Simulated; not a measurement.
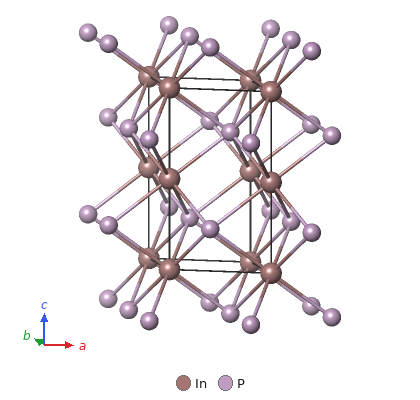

InP, space group P6_3/mmc (No. 194), a = 3.853 Å, b = 3.853 Å, c = 6.553 Å, α = 90.00°, β = 90.00°, γ = 120.00°. Geometry: the structure of a calculation's input, shown in its standard cell. It was generated, so it need not be a known form of this composition. Forms under 0.4 % of the area are left out.

### Estimate the growth shape by the BFDH rule (face distance proportional to 1/d, absences counted).

The forms computed, by share of the surface:

```json
{"form": "{100}", "faces": "6", "d (Å)": "3.337", "share of area (%)": "39.8"}
{"form": "{101}", "faces": "12", "d (Å)": "2.974", "share of area (%)": "38.8"}
{"form": "{002}", "faces": "2", "d (Å)": "3.277", "share of area (%)": "21.4"}
```

The crystal is roughly equant (blocky). Widths along a, b and c stand as 1.00 : 1.00 : 0.88.

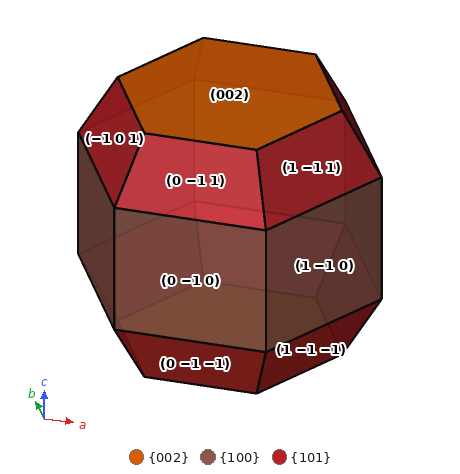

The computed shape, faces indexed. The rule is geometric and ignores bonding and growth conditions.

Cost: the PBE single point behind this (4 atoms in its input) needed 1.5 s on 4 threads of AMD EPYC 7R43 (Zen 3), with a peak memory of 0.43 GiB. The host was shared, and the program was a development build.
